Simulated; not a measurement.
System: CoPd, space group P-6m2 (No. 187), 2 atoms in the cell.

```
Co Pd
1.0
     2.69523    0.00000    0.00000
    -1.34761    2.33414    0.00000
     0.00000    0.00000    4.26194
Co Pd
1 1
Cartesian
  0.0000 0.0000 0.0000
  1.3476 0.7780 2.1310
```

Level of theory: DFT PBE, scalar-relativistic, plane waves, PAW, spin-polarised, 24×24×14 k mesh, 420 eV cutoff, Gaussian smearing of 0.1 eV.

What does the calculation give for the electronic structure? The path is Γ–M–K–Γ–A–L–H–A|L–M|H–K.

A metal: 2 spin-up and 3 spin-down bands cross the Fermi level along this path. At A the nearest levels lie 0.19 eV below and 0.39 eV above the Fermi level. The density of states at the Fermi level is about 2.2 per eV and cell (mean within 0.25 eV), or 1.1 per atom. By projected weight, the states within 0.3 eV of the Fermi level are Co 3d (70 %) and Pd 4d (25 %).

The structure is an invented one, so it need not be a known or stable phase.

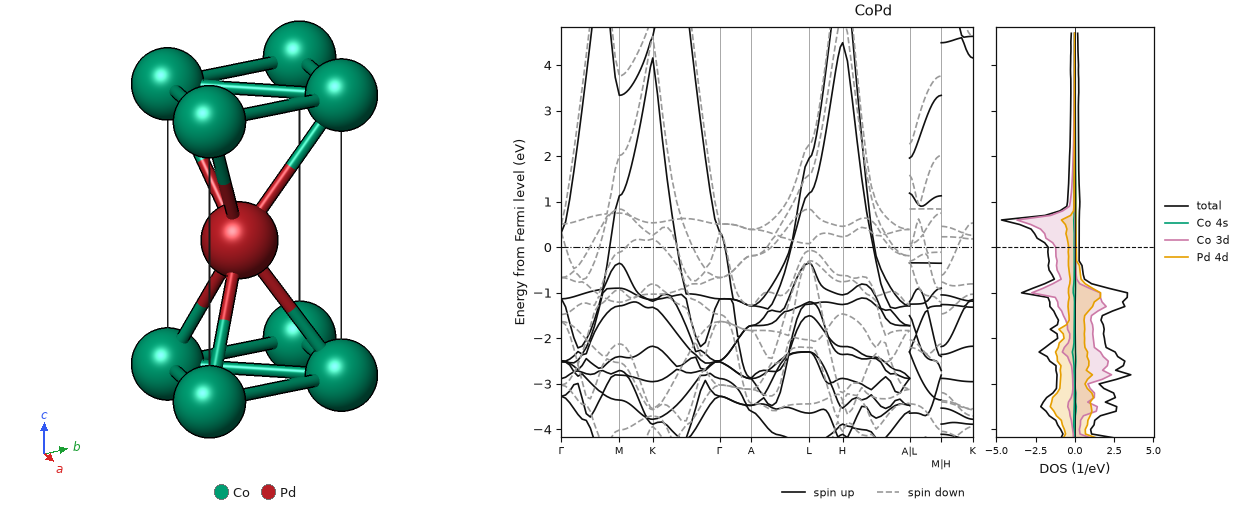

Band structure and density of states, beside the structure. Energies are counted from the Fermi level. The partial curves are projected on Löwdin-orthogonalised atomic shells; they sum to less than the total at higher energies, where shells without a projector contribute. Spin-down states are drawn negative.

The run behind this (2 atoms in its input, 2 SCF iterations) needed 3.6 min of wall time on one thread of Intel Xeon at 2.5 GHz (Skylake/Cascade Lake), with a peak memory of 0.81 GiB. The command was `dft run input.yaml --threads 1 --pin off --max-ram 2560MiB --backend cpu --events-out ev --progress --plain --runs-dir out`. The host was shared, so the time is rough. The program was a development build.
